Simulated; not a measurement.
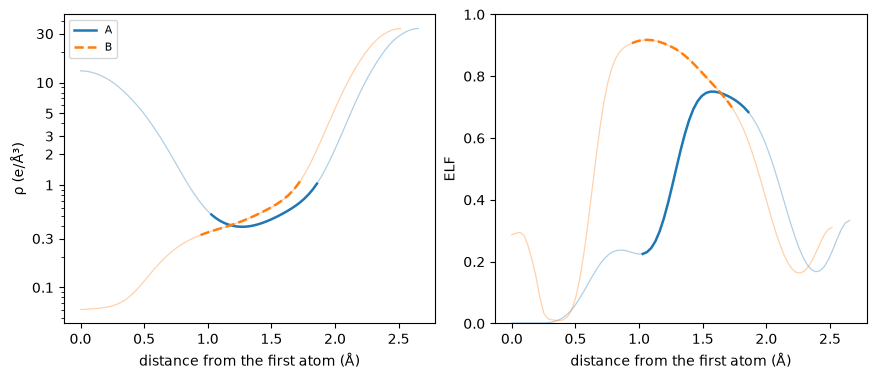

AlIn₂As₃. Valence pseudo-density and ELF along straight lines between neighbouring atoms. Thin, pale parts lie inside the atomic spheres.

Space group I-4m2; a structure generated by program, which may or may not match a known phase.

All numbers below come from an electronic-structure code, DFT PBE, scalar-relativistic, plane waves, PAW.

The density is the valence pseudo-density of a PAW calculation; it isn't the true density close to the nuclei.

The calculation's input:

```
crystal:
  lattice:
    - [-2.1293020771, 2.1293020771, 9.0432850296]
    - [2.1293020771, -2.1293020771, 9.0432850296]
    - [2.1293020771, 2.1293020771, -9.0432850296]
  atoms:
    - { symbol: Al, position: [0.5, 0.5, 0.0] }
    - { symbol: In, position: [0.837515521, 0.837515521, 0.0] }
    - { symbol: In, position: [0.162484479, 0.162484479, 0.0] }
    - { symbol: As, position: [0.4259418207, 0.9259418207, 0.5] }
    - { symbol: As, position: [0.0740581793, 0.5740581793, 0.5] }
    - { symbol: As, position: [0.75, 0.25, 0.5] }
basis:
  ecutwfc: 420
kpoints:
  mp_grid: { grid: [12, 12, 12] }
hamiltonian:
  xc: pbe
scf:
  occupations: { method: gaussian, width: 0.01 }
output:
  forces: true
  stress: true
  eigenvalues: true
  write_density: true
  write_potential: true
  elf: true
  volumetric_format: npy
relax:
  adjacent_minimum: "off"
  f_tol: 0.01
  max_steps: 80
  cell: { stress_tol: 0.05 }
```

Command:

```sh
dft run input.yaml --threads 1 --pin off --max-ram 2560MiB --backend cpu --events-out ev --progress --plain --runs-dir out
```

Below, planes, directions and counts refer to the conventional cell (a = 4.26 Å, b = 4.26 Å, c = 18.12 Å, α = 90.00°, β = 90.00°, γ = 90.00°).

The fields are those of the run's last geometry, not of the input's.

Q: Which curve belongs to which contact (Al–As and In–As)? The first atom named is at distance zero.

A: Curve A: In–As (2.65 Å): ρ is about 0.4 e/Å³ halfway; the ELF peaks at about 0.75 between the atoms; a shared electron pair. Curve B: Al–As (2.52 Å): the density is about 0.44 e/Å³ at the midpoint; the ELF peaks at about 0.90 between the atoms: localised, covalent bonding.

Timing: the PBE cell relaxation behind this (6 atoms in its input) took 4.3 min (wall time) on one thread of Intel Xeon 6975P-C (Granite Rapids), with a peak memory of 1.1 GiB. The host was shared, and the program was a development build.
